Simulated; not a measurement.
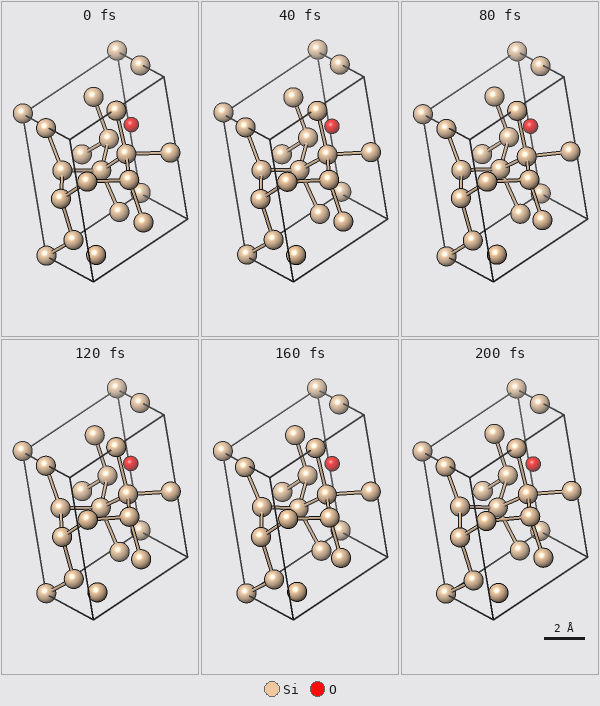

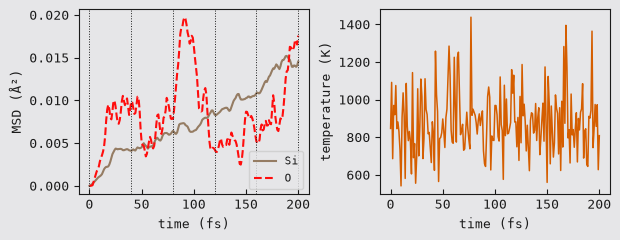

A Born-Oppenheimer molecular dynamics run of Si with an interstitial O (17 atoms in the cell), 200 fs long. Frames and the history of the run. The picture is a ball-and-stick view of the reduced simulation cell, seen slightly off an axis. Bonds to atoms that aren't drawn are left out. Lengths and directions refer to the drawn axes.

Method: DFT LDA, scalar-relativistic, plane waves, PAW. Run with plane-wave cutoff 420 eV; k-point mesh 2 × 2 × 2; Fermi-Dirac smearing 0.05 eV; spin collinear; Langevin thermostat (NVT); set temperature 900 K; time step 1 fs; friction 1 per fs.

Question: What happens in this trajectory?

Answer: In the second half of the run the atoms are, in the root-mean-square, this far from where they began (common drift taken out): Si 0.10 Å, O 0.09 Å. That is small against the typical shortest distance between atoms in the first frame, about 2.3 Å: the atoms vibrate about their sites and the arrangement holds. The mean temperature in the second half is 883 K (standard deviation 159 K). The potential energy still changes at the end, so equilibrium isn't shown. The potential energy in the second half lies on average 66.1 meV per atom above the first frame. The friction is so strong that the slow modes are overdamped, and the motion no longer resembles free dynamics.

Limits of the set-up: the periodic images lie only 7.7 Å apart, so the values are limited by the cell's size.

PAW datasets: the set soft_1.

Cost: the LDA dynamics run behind this (17 atoms in its input) took 8.9 min of wall time on one thread of Intel Xeon 6975P-C (Granite Rapids), with a peak memory of 0.61 GiB. Command: `dft run input.yaml --threads 1 --pin off --max-ram 3072MiB --backend cpu --events-out ev --progress --plain --runs-dir out`. The host was shared, and the program was a development build.
